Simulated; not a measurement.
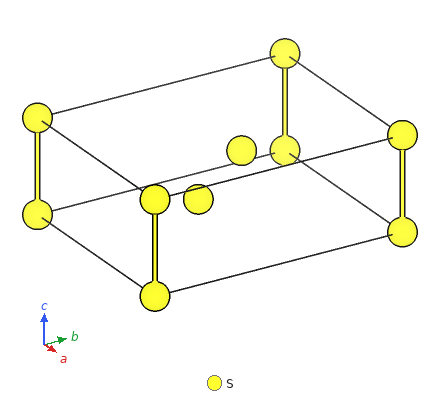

The structure; the drawing may span several cells.

Structure (in its standard cell), the end point of a relaxation with the program, DFT PBE, scalar-relativistic, plane waves, PAW; the starting structure was generated, so it need not be a known form of this composition:

Space group P6/mmm (No. 191). a = 7.884 Å, b = 7.884 Å, c = 2.104 Å, α = 90.00°, β = 90.00°, γ = 120.00°
```
atom  site  symmetry       x       y       z
   S    1a     6/mmm  0.0000  0.0000  0.0000
   S    2d      -6m2  0.3333  0.6667  0.5000
```

Q: Predict the [001] zone-axis pattern (200 kV, kinematic, B = 0.5 Å²).

A: The spots form a hexagonal net with both shortest vectors at d = 3.94 Å, 60.0° apart. They are 2 -1 0 and 1 1 0. The pattern has symmetry 6mm. Reflections such as 0 1 0, 1 -1 0, 1 0 0 are allowed by the space group alone, but for these atoms absent or too weak to see.

Strongest reflections with d > 1.21 Å, one of each family (|F|² from tabulated Gaussian fits of the electron scattering factors, times a small damping for the curvature of the Ewald sphere):

| hkl | d (Å) | I (strongest = 100) |
| --- | --- | --- |
| 2 -1 0 | 3.942 | 100 |
| 3 0 0 | 2.276 | 44 |
| 4 -2 0 | 1.971 | 31 |
| 5 -1 0 | 1.490 | 14 |
| 6 -3 0 | 1.314 | 10 |

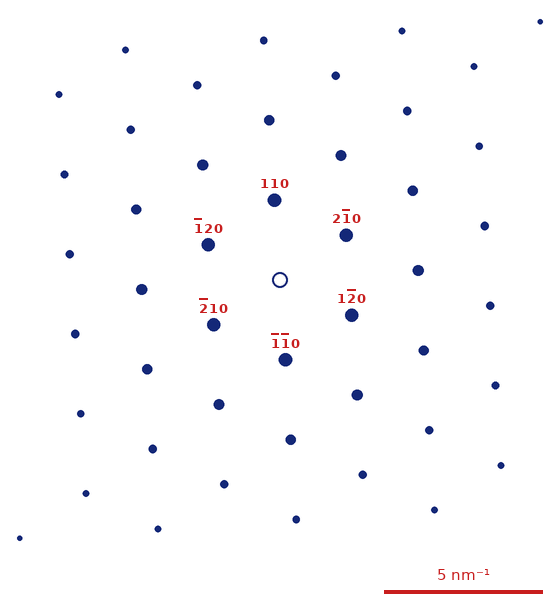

Calculated pattern, seen from the source side with [001] pointing towards the source.

Timing: a run of the PBE cell relaxation behind this (3 atoms in its input) needed 3.6 s (wall time) on 4 threads (processor not recorded). Command: `dft run input.yaml --threads 4 --pin off --max-ram 8192MiB --backend cpu --events-out ev --progress --plain --runs-dir out`. The program was a development build.
